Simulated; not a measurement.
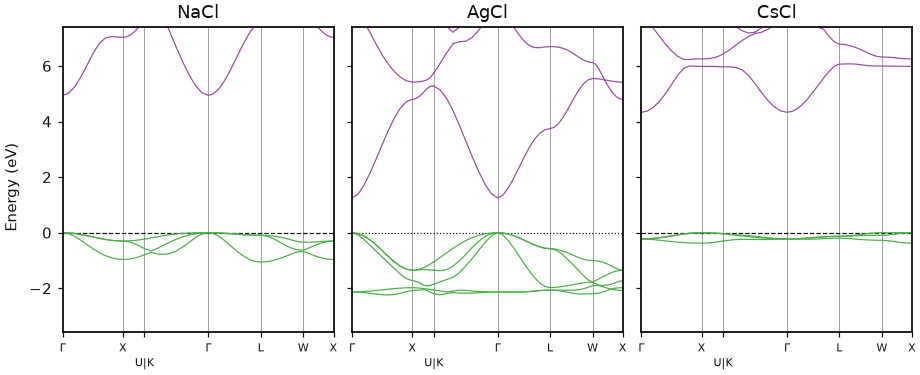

Band structures of three compounds with space group F-43m and 2 atoms in the cell that differ in one element, each in its own cell. Zero is the valence-band top, or the Fermi level for a metal. Method: DFT, PBE, plane waves, PAW, no spin polarisation.

How do the gaps compare?

Answer. Gaps along the path: NaCl 4.94 eV (direct), at 29.4 Å³ per atom; AgCl 1.25 eV (direct), at 26.8 Å³ per atom; CsCl 4.33 eV (indirect), at 59.6 Å³ per atom.

Time and hardware: 3 timed runs behind this (PBE band structure; inputs of 2 atoms) took 1.9 to 3.5 s of wall time each, on 2 threads of Arm Neoverse V1. The hosts were shared, so the times are rough. The program was a development build.
